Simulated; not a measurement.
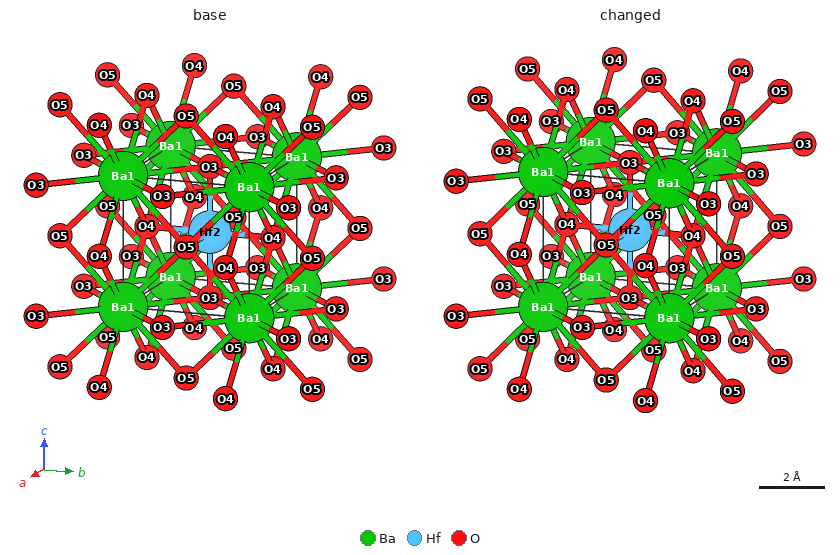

Left: crystalline BaHfO3 (built on the cubic perovskite type) at its r2SCAN-relaxed geometry. Right: the same structure after one change, at the same scale. The picture is a ball-and-stick view of the cell of the calculation, seen slightly off an axis.

Method: DFT, PBE, plane waves, PAW. Settings: plane-wave cutoff 420 eV; k-point mesh 6 × 6 × 6; occupations fermi dirac; smearing width 0.02 eV; no spin polarisation.

**What distinguishes the right structure from the left one?**

The cell is strained by +3.0 % along c and none across it (volume +3.0 %). The atoms were relaxed with r2SCAN under that strain, and this is a single point on that geometry.

**And its effect?**

Among the bonded contacts that change: Hf–O 2.089 → 2.089 to 2.151 Å, Ba–O 2.954 → 2.954 to 2.998 Å. The space group (tolerance 0.01 Å) goes from Pm-3m (No. 221) to P4/mmm (No. 123). It costs 3.2 meV per atom. The pressure goes from 3.4 to −1.1 GPa. The principal stresses (compression positive) are −5.3 GPa along c and 1.0 GPa across it. All forces vanish by symmetry.

Timing: of two timed runs behind this (PBE single point; inputs of 5 atoms), the shorter needed 1.5 s of wall time and the longer 2.9 s, on 2 threads of AMD EPYC 7R13 (Zen 3). The hosts were shared with other jobs. The program was a development build.
